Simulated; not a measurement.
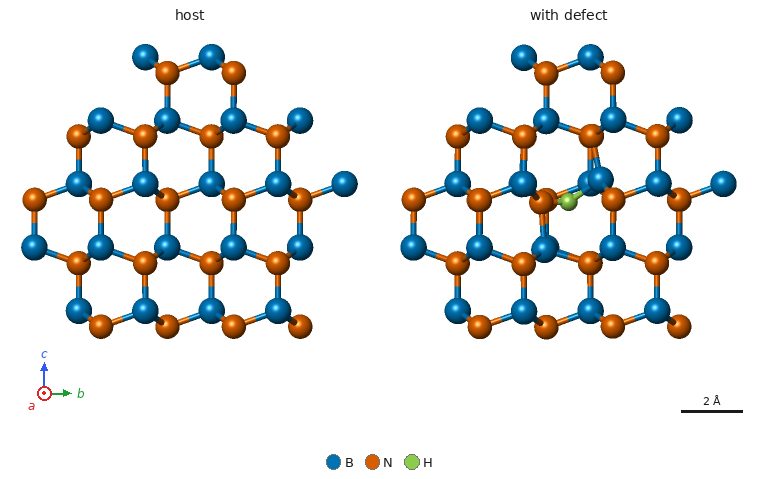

Left: perfect BN. Right: the same region with one point defect, after relaxing the atoms in a supercell of 96 sites. The picture is a ball-and-stick view of the atoms within 5.4 Å of one point, in a slice 5.0 Å thick across the line of sight, seen along the a axis.

Theory: DFT, PBEsol, PAW, plane waves. (plane-wave cutoff 420 eV; k-point mesh 1 × 1 × 1; mesh shifted by (0.25, 0.25, 0.25); no spin polarisation) Fermi-Dirac smearing of 0.01 eV. A uniform background neutralises the charged cell. The axes drawn are those of the host's conventional cell.

**Which defect is it?**

An extra hydrogen atom is put between the host's atoms (an interstitial).

The charge state of the cell is +1.

**What does the relaxation do around it?**

The H atom starts at a place that has, in the undisturbed host, about 6 N at 1.66 to 1.97 Å, 6 B at 1.66 to 1.98 Å around it and ends with 1 N at 1.03 Å. Of the host's atoms, a boron atom moves furthest from its site, by 0.36 Å. The H atom itself moves about 1.03 Å from where it was put, the exact value depending on how a shift of the host is counted.

Limits of the set-up: the periodic images lie only 7.6 Å apart, so the values are limited by the cell's size; the cell is charged, on a uniform background, and energies carry no finite-size correction.

A run of the PBEsol relaxation behind this (97 atoms in its input) took 10 s (wall time) on one NVIDIA GB200 GPU, with 8 threads of Arm Neoverse V2. The command was `dft run in.yaml --threads 8 --pin off --max-ram 118750MiB --runs-dir r --events-out ev --progress --plain --backend cuda --devices 0, --max-vram 170GiB`. The machine was shared with other jobs. The program was a development build.
